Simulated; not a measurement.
Phonon calculation of WS$_{3}$

The run: phonon calculation of WS$_{3}$ (Pm-3m, 4 atoms in the cell). Method and program: DFT PBEsol, scalar-relativistic, plane waves, PAW, no spin polarisation.

It belongs to a series of runs on one base structure; here: zone-centre phonons and field response. Figures and captions count atoms from 1; the log counts them from 0 in places.

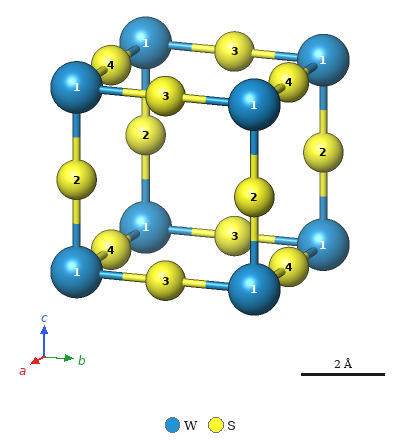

*The structure (ball-and-stick view of the cell of the calculation, seen slightly off an axis; atoms are numbered from 1 in the order of the input). An atom can appear more than once, as a periodic image.*

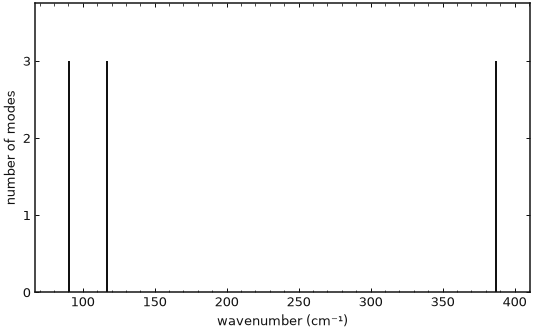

*Optical phonons at the zone centre (no LO–TO term); neighbouring modes closer than 3 cm⁻¹ are counted in one stick.*

9 modes from 91 to 387 cm⁻¹, none imaginary.

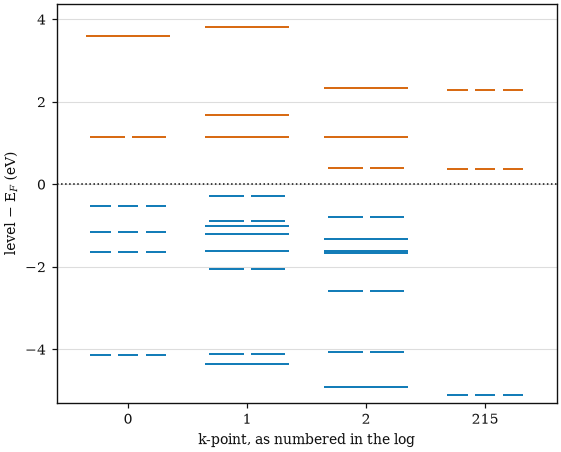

*Kohn–Sham levels near the Fermi level (dotted) at the few k-points that the log prints; levels within 0.02 eV of each other stand side by side.*

The system is metallic on the full mesh.

The input that produced these results follows, with the program's output.

Input file:
```yaml
crystal:
  lattice:
    - [4.6401726379, 0.0, 0.0]
    - [0.0, 4.6401726379, 0.0]
    - [0.0, 0.0, 4.6401726379]
  atoms:
    - { symbol: W, position: [0.0, 0.0, 0.0] }
    - { symbol: S, position: [0.0, 0.0, 0.5] }
    - { symbol: S, position: [0.0, 0.5, 0.0] }
    - { symbol: S, position: [0.5, 0.0, 0.0] }
basis:
  ecutwfc: 420
kpoints:
  mp_grid: { grid: [10, 10, 10] }
hamiltonian:
  xc: pbesol
scf:
  occupations: { method: fermi_dirac, width: 0.15 }
output:
  eigenvalues: true
phonons:
  method: dfpt
  eigenvectors: true
```

Run as:
```bash
dft run input.yaml --threads 2 --pin off --max-ram 6144MiB --backend cpu --events-out ev --progress --plain --runs-dir out
```

Log:
```
band count auto-derived: 21 (N_el = 32.0; filled up to band 16; 20 by the electrons, moments and atoms)
zone centre: on kpoints.mp_grid the ground state, and the responses unless they are solved on pairs of k-points, stand on 216 of the mesh's 1000 k-points, reduced under 8 symmetry operations, with k and −k counted as one. Each operation leaves every solved displacement unchanged or reverses it
Engine: dft, x86_64-unknown-linux-gnu
Pseudopotentials: kind: paw
Pseudopotential: W, paw, valence charge 14, recommended cutoff 420 eV (normal), W.paw
Pseudopotential: S, paw, valence charge 6, recommended cutoff 420 eV (normal), S.paw
Functional definition: PBEsol
  exchange = pbesol_x
  correlation = pbesol_c
Crystal: 4 atoms, lattice volume = 99.908 Å³
Basis set: ecut = 420 eV, 1935 PW (Γ), exchange–correlation on 64×64×64 points (8 copies of the dense FFT grid, shifted against one another)
Bands: 21, of which v1, the nominal top of the filled ones, is band 16 counted from 1 (15 counted from 0)
Symmetry: 48 space group operations
k-points: 216 of 1000 (irreducible under 8 space group operations)
Non-local potential: W, projectors of the file, l = 0: 3, l = 1: 2, l = 2: 2, l = 3: 1
Non-local potential: S, projectors of the file, l = 0: 2, l = 1: 2, l = 2: 2
PAW form: soft (Blöchl's): semilocal exchange-correlation on the pseudo side does not see the compensation charge
PAW frozen core: W, regenerated for the run's functional, and the local potential with it (the file was generated under x = pbe(κ = 0.804, μ = 0.2195149727645171), c = pbe(β = 0.06672455060314922))
PAW frozen core: S, regenerated for the run's functional, and the local potential with it (the file was generated under x = pbe(κ = 0.804, μ = 0.2195149727645171), c = pbe(β = 0.06672455060314922))
PAW one-centre angular grid: W, 590 points (default); XC on 64 Gauss nodes
PAW one-centre angular grid: S, 110 points (default); XC on 64 Gauss nodes
Initial density: superposition of atomic densities (neutral atoms: chi_scale 0, normalization atom), corrected by the library's trained network
Initial wavefunctions: pseudopotential atomic-orbital guess
Functional: x = pbesol(κ = 0.804, μ = 0.12345679012345678), c = pbesol(β = 0.046)
SCF iter   1: F=—  HF=-12911.509455 eV  |F-HF|=—  |Δ(HF+E_count)|=         —  Δρ=1.32e-2  dr2=3.78e-1  ethr=1.77e-3  ⟨swp⟩=5.6  Hψ=52872  notcnv=0  defer=233
automatic band count: the SCF goes on with 26 bands, as 21 were too few: the levels above may hold too much charge
preconditioner: auto → LDOS  [metal: Δε(μ)=0.177 eV  Ē_g=10.787 eV  σ=0.150 eV  W_gap=0.28  n_scr=18 (ndim 8)  ℏωp=18.2 eV  f_vac=0.151  D(μ)=2.44/eV (n_scr^D=18)  β→1.0]
SCF iter   2: F=—  HF=-12911.465198 eV  |F-HF|=—  |Δ(HF+E_count)|=   4.43e-2  Δρ=6.81e-3  dr2=1.02e-1  ethr=1.18e-3  ⟨swp⟩=2.3  Hψ=9925  notcnv=0  defer=297
SCF iter   3: F=—  HF=-12911.449364 eV  |F-HF|=—  |Δ(HF+E_count)|=   1.58e-2  Δρ=7.60e-4  dr2=1.00e-3  ethr=3.18e-4  ⟨swp⟩=2.0  Hψ=6947  notcnv=0  defer=297
SCF iter   4: F=—  HF=-12911.449240 eV  |F-HF|=—  |Δ(HF+E_count)|=   1.24e-4  Δρ=9.71e-5  dr2=7.96e-6  ethr=3.14e-6  ⟨swp⟩=2.5  Hψ=7838  notcnv=0  defer=297
SCF iter   5: F=—  HF=-12911.449246 eV  |F-HF|=—  |Δ(HF+E_count)|=   6.27e-6  Δρ=8.89e-6  dr2=8.79e-8  ethr=2.49e-8  ⟨swp⟩=2.0  Hψ=7571  notcnv=0  defer=297
SCF iter   6: F=—  HF=-12911.449246 eV  |F-HF|=—  |Δ(HF+E_count)|=   1.69e-7  Δρ=1.54e-6  dr2=1.19e-9  ethr=2.75e-10  ⟨swp⟩=2.1  Hψ=8246  notcnv=0  defer=237
SCF iter   7: F=—  HF=-12911.449246 eV  |F-HF|=—  |Δ(HF+E_count)|=   2.63e-9  Δρ=1.57e-7  dr2=1.02e-11  ethr=3.73e-12  ⟨swp⟩=2.0  Hψ=8220  notcnv=0  defer=235
SCF iter   8: F=-12911.449246 eV  HF=-12911.449246 eV  |F-HF|=3.64e-12  |Δ(HF+E_count)|=  5.82e-11  Δρ=2.14e-8  dr2=3.15e-13  ethr=1.00e-12  ⟨swp⟩=12.0  Hψ=29468  notcnv=0
SCF 1 converged in 8 iterations: F = -12911.449246 eV  dr2 = 3.15e-13
  greatest PAW one-centre occupation: 1.000 electrons in one spin orbital (limit 2), on the W atom at site 0 (counted from 0), in its partial waves of l = 0
DFPT response loops at Γ: preconditioner auto → Kerker (q_TF=auto, 2.257 Å⁻¹) (partly filled bands, converged f_vac=0.146); β = 1.00, the filter's whole step (`scf.mixing.beta` (0.50) is not read by the response loops under this deck's `scf.mixing.preconditioner`; to damp them name `kerker` or `kerker_dos`, under which they read `scf.mixing.beta`, and type it under 1.00, their step now; both keys bind the ground state too); Broyden in place of MSR1
SCF converged after 8 iterations
Free energy (F): -12911.449246 eV
Harris-Foulkes:  -12911.449246 eV  (|F-HF|=3.64e-12)
Internal energy: -12911.281320 eV  (E = F + TS)
E sigma→0 (E₀):  -12911.365283 eV
Entropy (-TS):   -0.167926 eV (-41.982 meV/atom)
Fermi energy:    5.565260 eV
--- Per-component energies (eV) ---
  E_band       = -342.934157
  E_kinetic    = 769.003721
  E_local      = -2280.840864  (includes V_loc(G=0)·N_el)
  E_nonlocal   = 88.134994
  E_hartree    = 859.888896
  E_xc         = -551.026601
  E_vxc        = -497.251769  (∫ρ·V_xc dr)
  E_paw        = -10188.255972  (= ΣΔE_a)
  E_vpaw       = -141.757959  (= ΣTr[D̂ρ^β])
  E_aug_tail   = -0.000054  (compensation charges beyond the density's cutoff)
  E_ewald      = -1608.593079
  E_core_change = 0.407640  (= ΣΔE_core)
  E_smearing   = -0.167926  (= −TS)
  E_closure    = 0.000000  (closes the sum)
  Σ components = -12911.449246   (vs F -12911.449246, Δ=0.00e0)
--- Band table (eV; the first three rows and the last of 216) ---
  k-point 0: bands = ["-69.4630", "-33.7192", "-33.7192", "-33.7192", "-8.5809", "-6.9458", "-6.9458", "1.4330", "1.4330", "1.4330", "3.9366", "3.9366", "3.9366", "4.4010", "4.4010", "4.4010", "5.0338", "5.0338", "5.0338", "6.7064", "6.7064", "9.1693", "11.6047", "12.8595", "12.8595", "16.1758"]
  k-point 1: bands = ["-69.4630", "-33.7200", "-33.7192", "-33.7192", "-8.5366", "-6.9432", "-6.9293", "1.2163", "1.4478", "1.4478", "3.5052", "3.5052", "3.9403", "4.3543", "4.5534", "4.6771", "4.6771", "5.2758", "5.2758", "6.7104", "7.2478", "9.3750", "11.8264", "12.9163", "13.0410", "16.0108"]
  k-point 2: bands = ["-69.4629", "-33.7219", "-33.7192", "-33.7192", "-8.4185", "-6.9364", "-6.8806", "0.6533", "1.4936", "1.4936", "2.9681", "2.9681", "3.9050", "3.9501", "4.2368", "4.7779", "4.7779", "5.9502", "5.9502", "6.7200", "7.8946", "10.0718", "12.4153", "13.1537", "13.5562", "15.6614"]
  k-point 215: bands = ["-69.4627", "-33.7266", "-33.7266", "-33.7266", "-6.5725", "-6.5725", "-6.5725", "-1.9171", "-0.3040", "-0.3040", "0.4671", "0.4671", "0.4671", "5.9406", "5.9406", "5.9406", "7.8408", "7.8408", "7.8408", "10.1188", "12.5150", "12.5150", "12.5150", "14.4306", "14.4306", "14.9191"]
--- Phonons (Γ-DFPT): 3 representative perturbations + reference, on 216 of 1000 k-points (Σ response iterations 9) ---
  k mesh reduced under 8 symmetry operations, with k and −k counted as one. Each operation leaves every solved displacement unchanged or reverses it
  ASR residual: 3.501e-3 → 0.000e0 eV/Å²; symmetrization residual: 5.022e-6 eV/Å²
  ASR residual per site (eV/Å²): 3.50e-3 2.01e-4 2.01e-4 2.01e-4
  Γ frequencies (cm⁻¹): 0.00 0.00 0.00 90.65 90.65 90.65 117.19 117.19 117.19 386.93 386.93 386.93
  non-analytic LO–TO correction: not included (Born effective charges unavailable; polar crystals: no LO–TO splitting at Γ)
```

Summary:

| quantity | value |
| --- | --- |
| outcome | converged |
| space group (tolerance 0.01 Å) | Pm-3m (221) |
| electrons treated | 32 |
| free energy | −12911.4492 eV |
| Fermi energy | 5.565 eV |
| gap on the k-point mesh | none (metallic) |
| hardware | 2 threads of Intel Xeon @ 2.50GHz (Skylake/Cascade Lake), 189 GiB of memory available, shared host |
| wall time | 3.3 min (CPU time 5.5 min) |
| peak memory | 1.7 GiB |

Results are sensitive to the k-point mesh. Spin–orbit coupling is left out, which matters for W.
